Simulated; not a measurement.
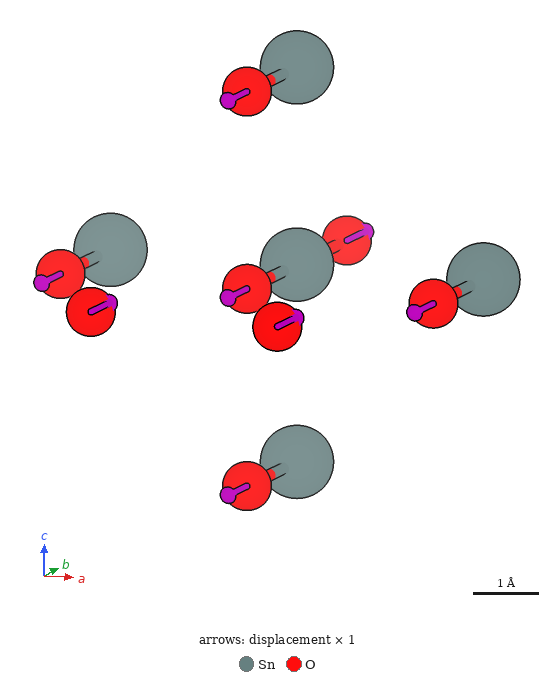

This is a relaxation of solid SnO2 (a generated structure, set up in Cmmm) (coarse preliminary run). The starting structure is drawn; purple arrows show the displacements (the part carried along by the change of the cell is left out), at their true length.

A ball-and-stick model of the atoms within 4.2 Å of the atom that moves most (axes of the conventional cell (2 times the calculation's cell)), seen slightly off an axis. Lengths and directions refer to the drawn axes.

Level of theory: DFT PBE+D3(BJ), scalar-relativistic, plane waves, PAW. Set-up: plane-wave cutoff 420 eV; k-point mesh 6 × 6 × 6; occupations gaussian; smearing width 0.1 eV; no spin polarisation; cell and atoms relaxed; force threshold 0.04 eV/Å; at most 70 steps.

### What did the optimiser do to the structure, and how much energy did it gain?

After 40 accepted moves (46 points after the start) the energy has fallen by 3.265 eV per cell of the calculation. The largest force component goes from 3 to 0.024 eV/Å. Pressure: −8.15 GPa at the start and −0.05 GPa at the end. The line search rejected the trial step at point 36 of the run, counted from 0. The SCF was repeated 5 times at an unchanged geometry on a basis and grid sized afresh for the cell, which shifted the energy by 0.147 eV per cell of the calculation at most. The largest moves relative to the cell, 1.03 Å, are those of O atoms. Sn stays in place. Cell: a 3.132 → 4.454 Å (+42.2 %), b 13.507 → 6.105 Å (−54.8 %), c 3.132 → 3.938 Å (+25.7 %). Volume −19.2 %. Some distances before and after: O–Sn 2.072 → 1.965 Å. The space group stays Cmmm (No. 65).

Time and hardware: the PBE+D3(BJ) cell relaxation behind this (3 atoms in its input) needed 8.5 min on one thread of Intel Xeon at 2.5 GHz (Skylake/Cascade Lake), with a peak memory of 0.43 GiB. Launch command: `dft run input.yaml --threads 1 --pin off --max-ram 2560MiB --backend cpu --events-out ev --progress --plain --runs-dir out`. The host was shared with other jobs. The program was a development build.
